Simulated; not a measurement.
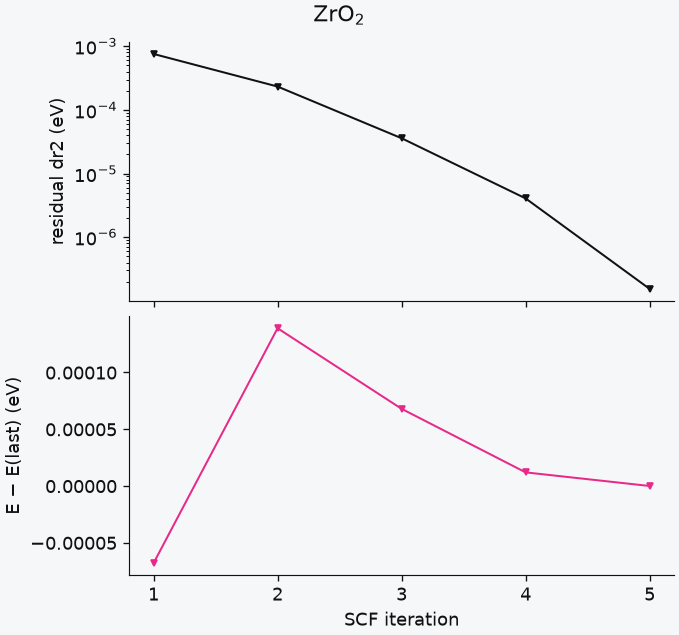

The plot shows the SCF iterations of a calculation: density residual dr2, Harris–Foulkes energy less its last value. The starting density is a sum of atomic densities corrected by a trained network, so the first residual is already small.

ZrO₂ (3 atoms in the cell), run with an electronic-structure code.

```
crystal:
  lattice:
    - [0.0, 2.4512553949, 2.4512553949]
    - [2.4512553949, 0.0, 2.4512553949]
    - [2.4512553949, 2.4512553949, 0.0]
  atoms:
    - { symbol: Zr, position: [0.0, 0.0, 0.0] }
    - { symbol: O, position: [0.25, 0.25, 0.25] }
    - { symbol: O, position: [0.75, 0.75, 0.75] }
basis:
  ecutwfc: 420
kpoints:
  mp_grid: { grid: [8, 8, 8] }
hamiltonian:
  xc: pbe
scf:
  occupations: { method: gaussian, width: 0.02 }
  max_iter: 5
output:
  forces: true
  eigenvalues: true
  stress: true
```

Command:
```bash
dft run input.yaml --threads 1 --pin off --max-ram 2560MiB --backend cpu --events-out ev --progress --plain --runs-dir out
```

Q: Did the calculation converge?

A: It did not converge: it stopped after 5 iterations. The residual is still falling at the last step (down to 1.5 × 10⁻⁷).

Q: What is the residual at the start and at the end?

A: It starts near 8 × 10⁻⁴ and ends near 1.5 × 10⁻⁷ eV.

Q: What lies behind the failure?

A: The input holds a fault, too few SCF iterations: scf.max_iter set to 5.

Timing: the run behind this (3 atoms in its input) lasted 0.74 s of wall time on one thread of Intel Xeon Platinum 8488C (Sapphire Rapids), with a peak memory of 0.31 GiB. The host was shared, and the program was a development build.
